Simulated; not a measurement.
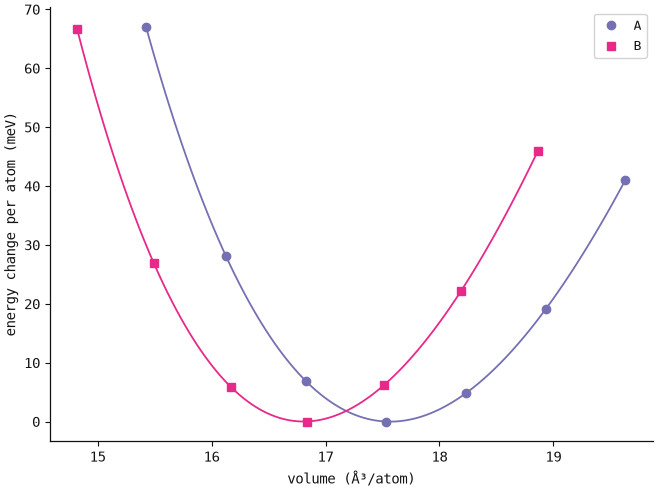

The figure compares two calculations of the energy against volume, each curve from its own zero. The first is for Al, space group P6/mmm (No. 191).

The cell holds 3 atoms.

Method: plane-wave DFT, scalar-relativistic PAW made under PBE with cores redone for the functional, no dispersion; the given relaxed cell is scaled uniformly, energy at zero smearing counts from the unscaled cell, pressure at the given Fermi-Dirac smearing is positive in compression. Level: PBEsol, no spin polarisation.

```
       setting   value
   wave cutoff  420 eV
smearing width  0.1 eV
        k mesh  9×9×13
```

In the second, the level changes from PBEsol to RPBE, each curve being scaled from that level's own relaxed cell. The second calculation uses k mesh 9×9×12.

> Which of A and B is the second calculation, and what did the change do?

A. The equilibrium volume rises from 16.81 to 17.57 Å³/atom (+4.5 %) and the bulk modulus falls from 72.2 to 65.7 GPa (−9.0 %).

V0 and the bulk modulus come from third-order Birch–Murnaghan fits.

Wall time of the runs with 3 atoms in the input: RPBE equation of state (7 runs), 1 to 1.7 s each on 2 threads of Intel Xeon Platinum 8375C (Ice Lake); PBEsol equation of state (7 runs), 1.4 to 1.6 s each on 2 threads (processor not recorded). Each time covers all that its run computed. Some hosts were shared, and the program was a development build.
